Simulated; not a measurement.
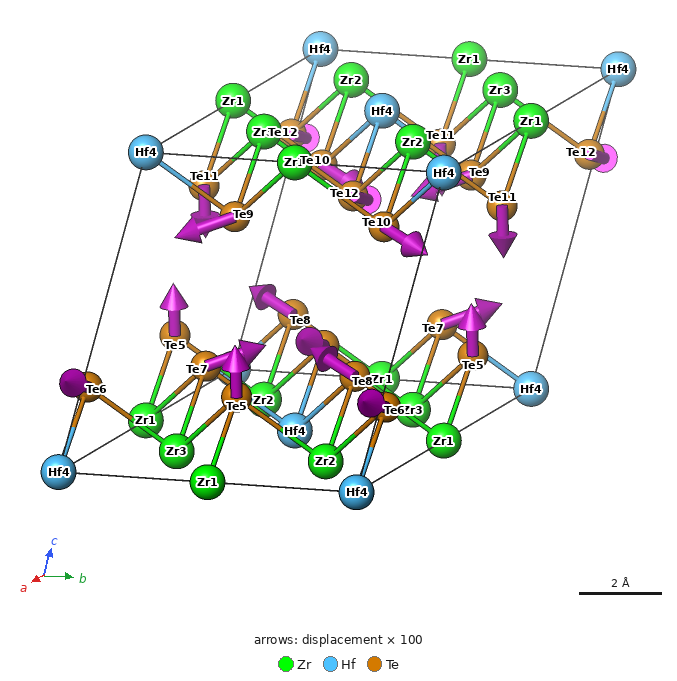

A relaxation of crystalline HfZr3Te8 (a generated structure, set up in C2/m) (coarse preliminary run). The starting structure is drawn; purple arrows show the displacements (the part carried along by the change of the cell is left out), magnified 100 times.

Style: ball-and-stick. Shown: the conventional cell (2 times the calculation's cell), slightly off an axis. Lengths and directions refer to the drawn axes.

All numbers below come from an electronic-structure code, DFT PBE, scalar-relativistic, plane waves, PAW. Settings: plane-wave cutoff 420 eV; k-point mesh 4 × 4 × 4; occupations gaussian; smearing width 0.1 eV; no spin polarisation; cell and atoms relaxed; force threshold 0.04 eV/Å; at most 70 steps.

Question: What happened in the run?

Answer: Over 3 accepted moves (5 points after the start) the energy falls by 79.1 meV per atom. Largest force component: 1.4 eV/Å at the start, 0.016 eV/Å at the end. The pressure goes from 7.97 to −0.05 GPa. The line search rejected the trial step at point 1 of the run, counted from 0. At 1 point the geometry stayed and the basis and grid were re-selected for the new cell (energy shift of 0.5 meV per atom at most each time). The largest moves relative to the cell, 0.018 Å, are those of Te6 and Te12. Te12 goes along [−2 0 −1]. Zr and Hf stay in place. Cell: a 13.377 → 13.783 Å (+3.0 %), b 7.723 → 7.961 Å (+3.1 %), c 9.478 → 9.859 Å (+4.0 %), β 134.9° → 134.4°. Volume +11.4 %. Some distances before and after: Zr1–Te10 2.804 → 2.918 Å, Hf4–Te10 2.804 → 2.899 Å. The space group stays C2/m (No. 12). The run took 5.8 min on 4 threads of Intel(R) Xeon(R) Processor @ 2.50GHz (Skylake/Cascade Lake) (shared host), peak memory 1.7 GiB.

Limits of the set-up: layers or molecules are held without a dispersion correction, so any spacing between them is unreliable.
